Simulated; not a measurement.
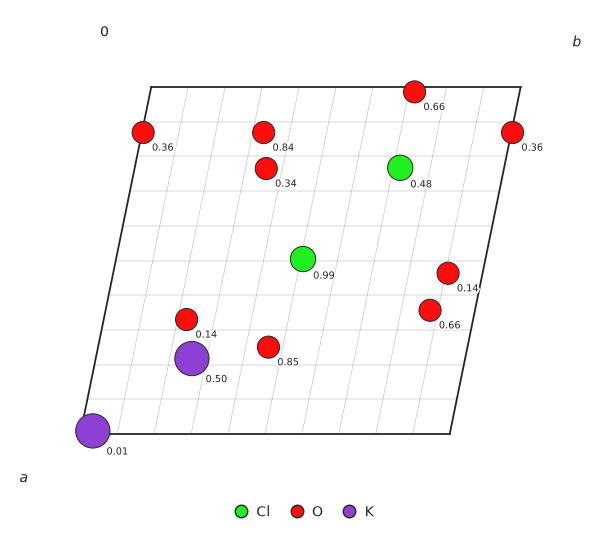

Plan of a unit cell projected along c (a down the page, b across); the numbers are heights as fractions of c, and atoms on the cell's edges are repeated. The grid marks tenths of a and b. Source: a model structure set up as the input of an electronic-structure calculation (not necessarily at equilibrium). Geometry calculated from the standardised cell; symmetry tolerance 0.002 Å.

a = 5.365 Å, b = 5.535 Å, c = 7.066 Å, α = 110.65°, β = 112.14°, γ = 92.33°.

What does the cell contain?

Answer. 2 Cl, 8 O, 2 K: KClO4, Z = 2.

Give the fractional coordinates of all atoms, to two places.

Answer.
```
atom     x     y     z
  Cl  0.50  0.51  0.99
  Cl  0.23  0.72  0.48
   O  0.64  0.88  0.66
   O  0.67  0.22  0.14
   O  0.01  0.72  0.66
   O  0.54  0.91  0.14
   O  0.13  0.33  0.84
   O  0.13  0.00  0.36
   O  0.75  0.46  0.85
   O  0.23  0.36  0.34
   K  0.99  0.03  0.01
   K  0.78  0.26  0.50
```
